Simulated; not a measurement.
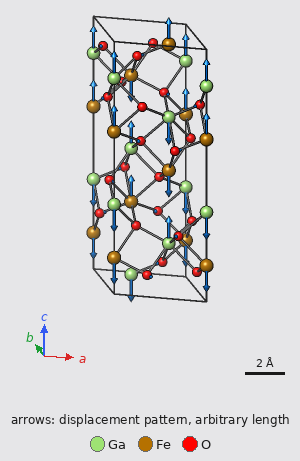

The lowest optical mode of solid GaFeO3 (a generated structure), space group R3c (No. 161), at the zone centre. Displacements are drawn as blue arrows; their common scale and sign are arbitrary. The picture is a ball-and-stick view of the conventional cell (3 times the calculation's cell), seen slightly off an axis. Lengths and directions refer to the drawn axes.

Computed with DFT PBE, scalar-relativistic, plane waves, PAW.

Input file:
```yaml
crystal:
  lattice:
    - [2.534227745, 1.4631370708, 4.5632187168]
    - [-2.534227745, 1.4631370708, 4.5632187168]
    - [0.0, -2.9262741415, 4.5632187168]
  atoms:
    - { symbol: Ga, position: [0.1453104656, 0.1453104656, 0.1453104656] }
    - { symbol: Ga, position: [0.6453100071, 0.6453100071, 0.6453100071] }
    - { symbol: Fe, position: [0.3564981359, 0.3564981359, 0.3564981359], spin: -3.85 }
    - { symbol: Fe, position: [0.856499023, 0.856499023, 0.856499023], spin: 3.85 }
    - { symbol: O, position: [0.5525190133, 0.9446170457, 0.25114776] }
    - { symbol: O, position: [0.4446203506, 0.0525157513, 0.7511437279] }
    - { symbol: O, position: [0.9446170457, 0.25114776, 0.5525190133] }
    - { symbol: O, position: [0.25114776, 0.5525190133, 0.9446170457] }
    - { symbol: O, position: [0.0525157513, 0.7511437279, 0.4446203506] }
    - { symbol: O, position: [0.7511437279, 0.4446203506, 0.0525157513] }
basis:
  ecutwfc: 420
kpoints:
  mp_grid: { grid: [6, 6, 6] }
hamiltonian:
  xc: pbe
scf:
  occupations: { method: gaussian, width: 0.02 }
output:
  eigenvalues: true
  populations: true
magnetization:
  spin_polarized: true
phonons:
  method: dfpt
  dielectric: true
  rigid_motions: translations
  eigenvectors: true
```

Launched with:
```bash
dft run input.yaml --threads 4 --pin off --max-ram 8192MiB --backend cpu --events-out ev --progress --plain --runs-dir out
```

Frequencies are those without the non-analytic (LO–TO) term.

Is this crystal at a minimum with respect to the drawn distortion?

Answer. Yes: this softest mode has a real frequency, and so have all others here. That speaks for this wave vector alone: the rest of the zone isn't judged here. This is the A₂ mode at 138 cm⁻¹, the lowest optical level, silent by symmetry (neither infrared- nor Raman-active). Atoms of one kind move against one another, with no net shift of any sublattice; the kinetic energy is shared as Ga 57 %, Fe 42 %, O 1 %.

Cost: the PBE phonon run behind this needed 13 min on 4 threads of Intel Xeon at 2.6 GHz (Ice Lake), with a peak memory of 4.5 GiB. The host was shared, and the program was a development build.
